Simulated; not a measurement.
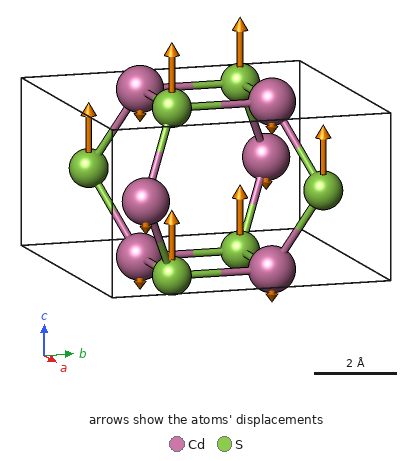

One vibrational mode of solid CdS (a generated structure) at the zone centre. Displacements are drawn as orange arrows; their common scale and sign are arbitrary. The picture is a ball-and-stick view of the cell of the calculation, seen slightly off an axis.

All numbers below come from DFT PBE, scalar-relativistic, plane waves, PAW. Set-up: plane-wave cutoff 420 eV; k-point mesh 4 × 4 × 6; occupations fixed; no spin polarisation.

Frequencies are those without the non-analytic (LO–TO) term.

Give the symmetry, activity and frequency of this mode.

This is the A₂u mode at 7.20 THz, optical level 11 of 16, counted from below, infrared-active by symmetry. The S sublattice moves against the Cd sublattice, along c; it stretches the shortest Cd–S bonds (2.54 Å); the kinetic energy is shared as S 78 %, Cd 22 %. Its infrared intensity is 18 (D/Å)²/amu.

Cost: the PBE phonon run behind this took 5.7 min on 4 threads of Arm Neoverse V2, with a peak memory of 2.9 GiB. The host was shared, so the time is rough. The program was a development build.
